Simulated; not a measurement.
# Single-point calculation of Co (part 1 of 2)

The run: single-point calculation of Co (Fm-3m, 1 atom in the cell). Method and program: DFT HSE06, scalar-relativistic, plane waves, PAW, spin-polarised (unnamed code).

The structure was made by a generator; it need not be a known phase. It belongs to a series of runs on one base structure; here: volume 11.231 Å³/atom. Figures and captions count atoms from 1; the log counts them from 0 in places.

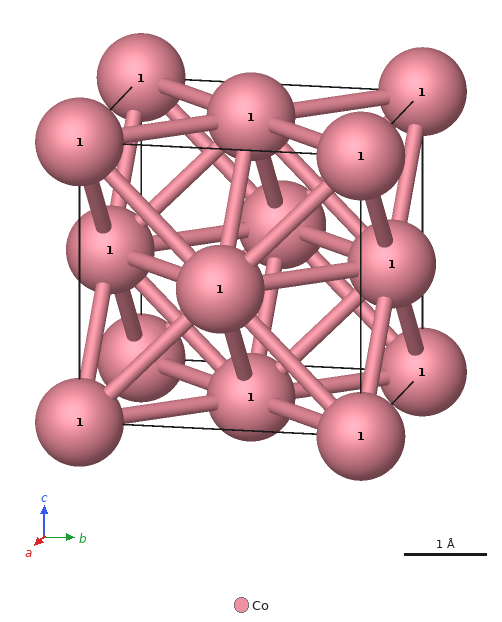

*The structure (ball-and-stick view of the cell 4 times as large as that of the calculation, set on its symmetry axes, seen slightly off an axis; atoms are numbered from 1 in the order of the input).*

Near neighbours in the crystal (not all of them lie inside the picture): Co has 12 Co at 2.51 Å.

### Input
```yaml
crystal:
  lattice:
    - [0.0, 1.7774673354, 1.7774673354]
    - [1.7774673354, 0.0, 1.7774673354]
    - [1.7774673354, 1.7774673354, 0.0]
  atoms:
    - { symbol: Co, position: [0.0, 0.0, 0.0], spin: 2.26 }
basis:
  ecutwfc: 420
  ecutrho_ratio: 4
kpoints:
  mp_grid: { grid: [10, 10, 10] }
hamiltonian:
  xc: hse06
scf:
  occupations: { method: gaussian, width: 0.05 }
output:
  forces: true
  stress: true
  eigenvalues: true
  populations: true
magnetization:
  spin_polarized: true
```

### The program's output
```
Warning: output.stress: scf.convergence.dr2_threshold = 1e-7 eV (the SCF's general default) is looser than the 1e-10 eV advised for a printed stress (1e-10 eV for each atom of the cell: 1). What an SCF threshold leaves in a stress goes as its square root, and in the free energy as the threshold itself, and one threshold admits the most on a small cell: of the crystals measured, under no hybrid functional and no lock of the moments, on runs that ended without the residual-converged pass, on stresses that held no estimate of that error, the worst erred by over 100 MPa in a component at 1e-7 eV an atom and by under 5 at 1e-10. Set scf.convergence.dr2_threshold to 1e-10 eV or tighter. The threshold is an SCF's pass mark: one that does not reach it within its budget of iterations ends unconverged, or closes short of it on a stop that the run arms, and scf.convergence.dr2_threshold's page says what that costs each kind of run
Warning: output.stress: scf.exx.energy_threshold = 1e-6 eV is looser than the 1e-8 eV advised for a stress under a hybrid functional (1e-8 eV for each atom of the cell: 1). Every SCF of the exchange loop can meet its threshold on dr2 while the loop round them stops early: no threshold on dr2 bounds what that leaves in the stress. Set scf.exx.energy_threshold to 1e-8 eV or tighter. The threshold is the loop's pass mark: a loop that does not reach it within its budget of cycles ends unconverged, and scf.exx.energy_threshold's page has the law
Engine: dft, x86_64-unknown-linux-gnu
Pseudopotentials: kind: paw
Pseudopotential: Co, paw, valence charge 17, recommended cutoff 420 eV (normal), Co.paw
Functional definition: HSE06
  parameter a = 0.25
  parameter omega = 0.11/bohr
  exchange = pbe_x - a*pbe_x_sr(omega) + a*exact_x_sr(omega)
  correlation = pbe_c
Crystal: 1 atoms, lattice volume = 11.231 Å³
Basis set: ecut = 420 eV, 229 PW (Γ), exchange–correlation on 36×36×36 points (8 copies of the dense FFT grid, shifted against one another)
Bands: 14, of which v1, the nominal top of the filled ones, is band 9 counted from 1 (8 counted from 0)
Symmetry: 48 space group operations
Space group: Fm-3m (ITA 225), of the structure as read, at distance tolerance 2.2e-5 Å
Magnetic group: BNS 225.116 (UNI 1618), of the structure as read, at distance tolerance 2.2e-5 Å
k-points: 47 of 1000
Non-local potential: Co, projectors of the file, l = 0: 3, l = 1: 2, l = 2: 3, l = 3: 1
PAW form: soft (Blöchl's): semilocal exchange-correlation on the pseudo side does not see the compensation charge
PAW frozen core: Co, regenerated for the run's functional, and the local potential with it (the file was generated under x = pbe(κ = 0.804, μ = 0.2195149727645171), c = pbe(β = 0.06672455060314922))
PAW one-centre angular grid: Co, 590 points (default); XC on 64 Gauss nodes
Initial density: superposition of atomic densities (chi_scale 0.1, normalization cell)
Starting moments: Σ|m| = 2.26 μB on 1 of 1 site
Initial wavefunctions: pseudopotential atomic-orbital guess
Functional: x = pbe(κ = 0.804, μ = 0.2195149727645171), c = pbe(β = 0.06672455060314922), warm-up for x = pbe(κ = 0.804, μ = 0.2195149727645171) + 0.25 (exact − pbe) at short range (hse, ω = 0.20786987370883472 Å⁻¹), c = pbe(β = 0.06672455060314922); HSE06 as pw.x's `hse` composes it (authors' and Libxc's form: `xc: wpbeh`)
iter 1 solved again at ethr=6.71e-4 eV; its pass at ethr=1.00e-1 eV (dr2=1.14e-1 eV) is discarded
SCF iter   1: F=—  HF=-5126.022878 eV  |F-HF|=—  |Δ(HF+E_count)|=         —  Δρ=4.59e-2 (↑4.59e-2 ↓3.21e-2)  dr2=1.09e-1  dr2_m=1.12e-1  M=1.746 μB ∫|m|=1.795 μB  β_m=0.30  ethr=6.71e-4  ⟨swp⟩=3.6  Hψ=7209  notcnv=0
preconditioner: auto → none  [metal: Δε(μ)=0.022 eV  Ē_g=15.522 eV  σ=0.050 eV  W_gap=0.24  n_scr=0 (ndim 8)  ℏωp=33.2 eV  f_vac=0.000  D(μ)=1.37/eV (n_scr^D=14)]
iter 2 solved again at ethr=2.28e-5 eV; its pass at ethr=6.44e-4 eV (dr2=3.87e-3 eV) is discarded
SCF iter   2: F=—  HF=-5126.068867 eV  |F-HF|=—  |Δ(HF+E_count)|=   4.60e-2  Δρ=2.52e-2 (↑2.09e-2 ↓2.52e-2)  dr2=4.16e-3  dr2_m=5.28e-2  M=1.734 μB ∫|m|=1.807 μB  β_m=0.30  ethr=2.28e-5  ⟨swp⟩=2.9  Hψ=5454  notcnv=0  defer=1
SCF iter   3: F=—  HF=-5126.099465 eV  |F-HF|=—  |Δ(HF+E_count)|=   3.06e-2  Δρ=1.62e-2 (↑1.57e-2 ↓1.62e-2)  dr2=2.74e-3  dr2_m=2.45e-2  M=1.734 μB ∫|m|=1.822 μB  β_m=1.00  ethr=2.28e-5  ⟨swp⟩=3.0  Hψ=3033  notcnv=0
SCF iter   4: F=—  HF=-5126.138859 eV  |F-HF|=—  |Δ(HF+E_count)|=   3.94e-2  Δρ=7.53e-3 (↑7.53e-3 ↓4.03e-3)  dr2=8.21e-4  dr2_m=3.39e-3  M=1.734 μB ∫|m|=1.868 μB  β_m=1.00  ethr=1.61e-5  ⟨swp⟩=3.7  Hψ=3425  notcnv=0
SCF iter   5: F=—  HF=-5126.135306 eV  |F-HF|=—  |Δ(HF+E_count)|=   3.55e-3  Δρ=2.32e-3 (↑2.32e-3 ↓8.14e-4)  dr2=2.83e-4  dr2_m=1.67e-4  M=1.734 μB ∫|m|=1.878 μB  β_m=1.00  ethr=4.83e-6  ⟨swp⟩=3.0  Hψ=2455  notcnv=0
SCF iter   6: F=—  HF=-5126.136179 eV  |F-HF|=—  |Δ(HF+E_count)|=   8.73e-4  Δρ=4.59e-4 (↑3.62e-4 ↓4.59e-4)  dr2=2.96e-5  dr2_m=6.05e-6  M=1.734 μB ∫|m|=1.880 μB  β_m=0.30  ethr=1.66e-6  ⟨swp⟩=2.9  Hψ=2345  notcnv=0
Mixer restart at iter 6: flushing history
spin-set hold released at iteration 6 (site moments contracting): the magnetisation degrees of freedom join the quasi-Newton model from the next iteration; the mixer history was flushed
SCF iter   7: F=—  HF=-5126.137291 eV  |F-HF|=—  |Δ(HF+E_count)|=   1.11e-3  Δρ=3.48e-4 (↑2.87e-4 ↓3.48e-4)  dr2=5.17e-6  dr2_m=8.44e-6  M=1.734 μB ∫|m|=1.880 μB  β_m=0.65  ethr=1.74e-7  ⟨swp⟩=3.0  Hψ=2479  notcnv=0
SCF iter   8: F=—  HF=-5126.138564 eV  |F-HF|=—  |Δ(HF+E_count)|=   1.27e-3  Δρ=8.89e-4 (↑8.89e-4 ↓6.40e-4)  dr2=1.16e-4  dr2_m=8.75e-6  M=1.734 μB ∫|m|=1.880 μB  β_m=0.59  ethr=3.04e-8  ⟨swp⟩=4.0  Hψ=3491  notcnv=0
SCF iter   9: F=—  HF=-5126.138549 eV  |F-HF|=—  |Δ(HF+E_count)|=   1.50e-5  Δρ=5.26e-4 (↑1.80e-4 ↓5.26e-4)  dr2=2.07e-5  dr2_m=4.97e-6  M=1.734 μB ∫|m|=1.880 μB  β_m=0.65  ethr=3.04e-8  ⟨swp⟩=4.0  Hψ=3322  notcnv=0
SCF iter  10: F=—  HF=-5126.138555 eV  |F-HF|=—  |Δ(HF+E_count)|=   5.53e-6  Δρ=2.17e-4 (↑5.58e-5 ↓2.17e-4)  dr2=2.67e-6  dr2_m=1.06e-6  M=1.734 μB ∫|m|=1.880 μB  β_m=0.82  ethr=3.04e-8  ⟨swp⟩=3.0  Hψ=2408  notcnv=0
SCF iter  11: F=—  HF=-5126.138556 eV  |F-HF|=—  |Δ(HF+E_count)|=   1.77e-6  Δρ=3.06e-5 (↑9.87e-6 ↓3.06e-5)  dr2=1.05e-8  dr2_m=3.91e-8  M=1.734 μB ∫|m|=1.880 μB  β_m=0.91  ethr=1.57e-8  ⟨swp⟩=2.9  Hψ=2328  notcnv=0
SCF iter  12: F=—  HF=-5126.138556 eV  |F-HF|=—  |Δ(HF+E_count)|=   9.86e-8  Δρ=4.85e-6 (↑2.10e-6 ↓4.85e-6)  dr2=2.72e-10  dr2_m=1.10e-9  M=1.734 μB ∫|m|=1.880 μB  β_m=0.95  ethr=6.20e-11  ⟨swp⟩=4.1  Hψ=3507  notcnv=0
SCF iter  13: F=-5126.138556 eV  HF=-5126.138556 eV  |F-HF|=1.41e-10  |Δ(HF+E_count)|=   1.29e-9  Δρ=1.37e-6 (↑1.37e-6 ↓4.25e-7)  dr2=1.81e-10  dr2_m=3.10e-11  M=1.734 μB ∫|m|=1.880 μB  ethr=1.60e-12  ⟨swp⟩=4.0  Hψ=3438  notcnv=0
SCF 1 converged in 13 iterations: F = -5126.138556 eV  dr2 = 1.81e-10
  greatest PAW one-centre occupation: 1.001 electrons in one spin orbital (limit 2), on the Co atom at site 0 (counted from 0), in its partial waves of l = 1
Initial density: handed on by an earlier stage of this run
Starting moments: Σ|m| = 2.26 μB on 1 of 1 site; this step starts from the density that it was given
Initial wavefunctions: those handed on with the density
Functional: x = pbe(κ = 0.804, μ = 0.2195149727645171) + 0.25 (exact − pbe) at short range (hse, ω = 0.20786987370883472 Å⁻¹), c = pbe(β = 0.06672455060314922); HSE06 as pw.x's `hse` composes it (authors' and Libxc's form: `xc: wpbeh`)
Exchange kernel: α = 0.2500, screened, ω = 0.2079 Å⁻¹, Wigner–Seitz truncation, v(0) = 1046.7849 eV·Å³, q-mesh 10×10×10, nearest image of the exchange supercell L = 25.14 Å, pair-density grid 12×12×12, without the augmentation charges, whose exchange is taken in its separable form by FFT convolution over the k-point mesh (sized by the pseudopotential files, 15×15×15 at the most), smooth part of the exact exchange by density-matrix convolution
Frozen-core exchange: fock
iter 1 solved again at ethr=3.21e-5 eV; its pass at ethr=1.00e-1 eV (dr2=5.45e-3 eV) is discarded
SCF iter   1: F=—  HF=-5123.894090 eV  |F-HF|=—  |Δ(HF+E_count)|=         —  Δρ=4.27e-2 (↑4.27e-2 ↓3.71e-2)  dr2=5.75e-2  dr2_m=1.60e-1  M=1.852 μB ∫|m|=2.147 μB  β_m=0.30  ethr=3.21e-5  ⟨swp⟩=3.7  Hψ=6177  notcnv=0
preconditioner: auto → none  [metal: Δε(μ)=0.022 eV  Ē_g=17.895 eV  σ=0.050 eV  W_gap=0.24  n_scr=0 (ndim 8)  ℏωp=33.2 eV  f_vac=0.000  D(μ)=1.40/eV (n_scr^D=14)]
SCF iter   2: F=—  HF=-5123.930743 eV  |F-HF|=—  |Δ(HF+E_count)|=   3.67e-2  Δρ=4.43e-2 (↑4.11e-2 ↓4.43e-2)  dr2=8.35e-2  dr2_m=1.84e-1  M=1.951 μB ∫|m|=2.233 μB  β_m=0.65  ethr=3.21e-5  ⟨swp⟩=2.6  Hψ=2595  notcnv=0
SCF iter   3: F=-5124.011452 eV  HF=-5124.036461 eV  |F-HF|=2.50e-2  |Δ(HF+E_count)|=   1.06e-1  Δρ=5.07e-2 (↑5.07e-2 ↓2.44e-2)  dr2=1.18e-1  dr2_m=1.32e-1  M=1.981 μB ∫|m|=2.263 μB  β_m=0.49  ethr=1.58e-5  ⟨swp⟩=3.9  Hψ=4129  notcnv=0
SCF iter   4: F=-5124.122143 eV  HF=-5124.115772 eV  |F-HF|=6.37e-3  |Δ(HF+E_count)|=   7.93e-2  Δρ=1.99e-2 (↑1.99e-2 ↓1.77e-2)  dr2=2.57e-2  dr2_m=3.17e-2  M=1.992 μB ∫|m|=2.320 μB  β_m=0.59  ethr=1.58e-5  ⟨swp⟩=3.5  Hψ=3698  notcnv=0
SCF iter   5: F=-5124.184128 eV  HF=-5124.187510 eV  |F-HF|=3.38e-3  |Δ(HF+E_count)|=   7.17e-2  Δρ=1.31e-2 (↑3.90e-3 ↓1.31e-2)  dr2=1.20e-2  dr2_m=6.49e-3  M=1.983 μB ∫|m|=2.358 μB  β_m=0.69  ethr=1.58e-5  ⟨swp⟩=3.8  Hψ=3768  notcnv=0
SCF iter   6: F=-5124.188101 eV  HF=-5124.187040 eV  |F-HF|=1.06e-3  |Δ(HF+E_count)|=   4.71e-4  Δρ=6.41e-3 (↑9.44e-4 ↓6.41e-3)  dr2=5.77e-3  dr2_m=1.25e-3  M=1.973 μB ∫|m|=2.338 μB  β_m=0.85  ethr=1.58e-5  ⟨swp⟩=2.9  Hψ=3058  notcnv=0
SCF iter   7: F=-5124.202623 eV  HF=-5124.203582 eV  |F-HF|=9.59e-4  |Δ(HF+E_count)|=   1.65e-2  Δρ=4.52e-3 (↑3.49e-3 ↓4.52e-3)  dr2=4.72e-3  dr2_m=5.62e-4  M=1.901 μB ∫|m|=2.285 μB  β_m=0.92  ethr=3.77e-6  ⟨swp⟩=3.5  Hψ=3114  notcnv=0
SCF iter   8: F=-5124.209917 eV  HF=-5124.210630 eV  |F-HF|=7.13e-4  |Δ(HF+E_count)|=   7.05e-3  Δρ=1.13e-2 (↑6.69e-3 ↓1.13e-2)  dr2=2.22e-3  dr2_m=8.17e-3  M=1.895 μB ∫|m|=2.262 μB  β_m=0.96  ethr=3.77e-6  ⟨swp⟩=4.0  Hψ=3879  notcnv=0
SCF iter   9: F=-5124.211300 eV  HF=-5124.211635 eV  |F-HF|=3.35e-4  |Δ(HF+E_count)|=   1.00e-3  Δρ=1.81e-3 (↑5.75e-4 ↓1.81e-3)  dr2=3.10e-4  dr2_m=4.64e-5  M=1.897 μB ∫|m|=2.278 μB  β_m=0.86  ethr=3.77e-6  ⟨swp⟩=3.1  Hψ=2564  notcnv=0
SCF iter  10: F=-5124.211584 eV  HF=-5124.211630 eV  |F-HF|=4.59e-5  |Δ(HF+E_count)|=   5.00e-6  Δρ=1.03e-3 (↑2.49e-4 ↓1.03e-3)  dr2=6.85e-5  dr2_m=3.61e-5  M=1.891 μB ∫|m|=2.274 μB  ethr=1.75e-6  ⟨swp⟩=3.0  Hψ=2446  notcnv=0
SCF 2 stopped early in 10 iterations: F = -5124.211584 eV  dr2 = 6.85e-5
  greatest PAW one-centre occupation: 1.004 electrons in one spin orbital (limit 2), on the Co atom at site 0 (counted from 0), in its partial waves of l = 1
hybrid outer 1: dexx = +5.930e-1 eV, tail = 1.24e-3 eV
Exchange kernel: α = 0.2500, screened, ω = 0.2079 Å⁻¹, Wigner–Seitz truncation, v(0) = 1046.7849 eV·Å³, q-mesh 10×10×10, nearest image of the exchange supercell L = 25.14 Å, pair-density grid 12×12×12, without the augmentation charges, whose exchange is taken in its separable form by FFT convolution over the k-point mesh (sized by the pseudopotential files, 15×15×15 at the most), smooth part of the exact exchange by density-matrix convolution
Frozen-core exchange: fock
```

The HSE06 single point behind this took 19 s of wall time on 4 threads (processor not recorded). The unnamed code was a development build.
